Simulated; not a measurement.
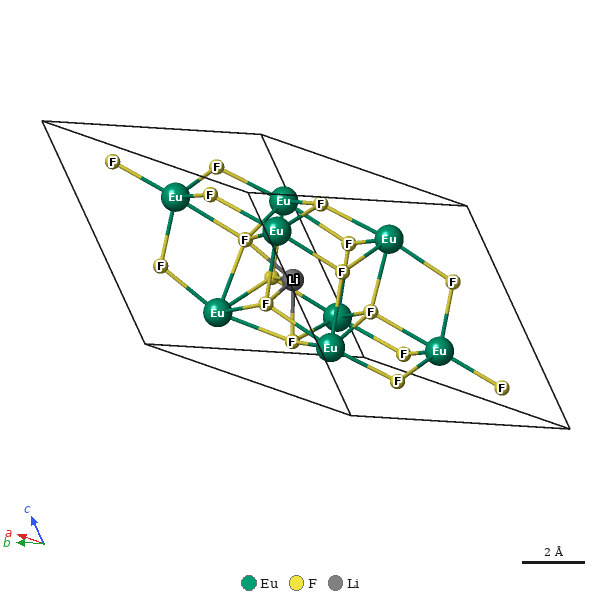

Structure drawing (ball-and-stick), viewed from a general direction. One supercell is framed, with atoms on its boundary repeated. The host is EuF2, in a cell of 24 sites, and the cell is neutral.

> Where does the cell differ from the host, and how?

An interstitial lithium atom. It is bonded to four F at about 2.1 Å.

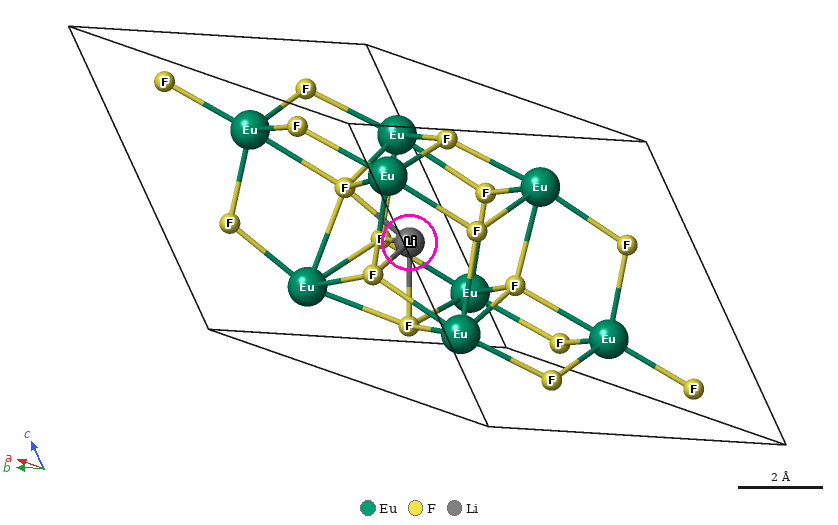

The same cell with a ring at the defect's site.

The atoms were relaxed in the host's cell with the program, DFT PBEsol+U, scalar-relativistic, plane waves, PAW.

The PBEsol+U relaxation behind this (25 atoms in its input) took 95 s (wall time) on 8 threads of Intel Xeon 6975P-C (Granite Rapids), with a peak memory of 3.1 GiB. The machine was shared, and the program was a development build.
